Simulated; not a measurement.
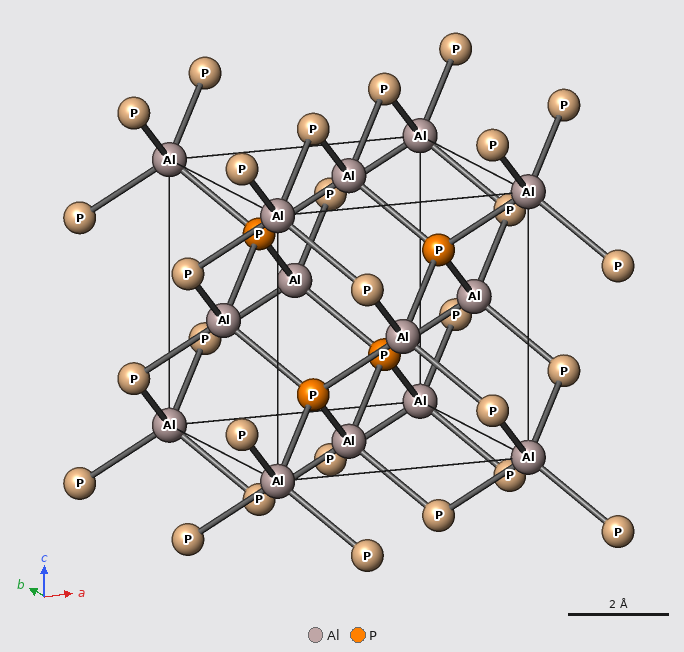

Ball-and-stick representation of a periodic structure, projected slightly off an axis. The wireframe shows the drawn cell (a repeat of the simulation cell). Atoms just outside the outline that bond to atoms inside are added, in fainter colours.

AlP, a = 5.479 Å, b = 5.479 Å, c = 5.479 Å, α = 90.00°, β = 90.00°, γ = 90.29°. Strictly the space group is Imm2 (No. 44, within 0.01 Å). It is a distorted form of a face-centred cubic structure, space group F-43m (No. 216) within 0.25 Å: zinc blende (sphalerite type). Starting structure: a structure type filled with these elements by a generator (whether the compound takes this form wasn't checked). The cell was then strained or its atoms displaced on purpose. It was run through an electronic-structure code as a DFT input.

This one geometry was computed with an electronic-structure code (DFT, plane waves, PAW) at three levels of theory: r2SCAN, PBE and HSE06. It was relaxed with r2SCAN and then strained.

> How does the band gap change with the level of theory?

PBE: a gap of 1.58 eV, indirect; r2SCAN: a gap of 1.90 eV, indirect; HSE06: a gap of 2.26 eV, indirect.

> Collect the results in a table.

| level | cutoff (eV) | k-mesh of the run's cell | gap (eV) | pressure (GPa) |
| --- | --- | --- | --- | --- |
| r2SCAN | 500 | 8×8×8 | 1.90 | 0.0 |
| PBE | 420 | 8×8×8 | 1.58 | 1.4 |
| HSE06 | 420 | 6×6×6 | 2.26 | -0.1 |

Gaps are taken on the k-mesh, the band path or extra points of each run.

Wall times with 2 atoms in the input: PBE single point, 1.5 s; r2SCAN single point, 3 s; HSE06 single point, 28 s. They ran on 4 threads (processor not recorded). The times give a sense of scale, and aren't a controlled comparison. The program was a development build.
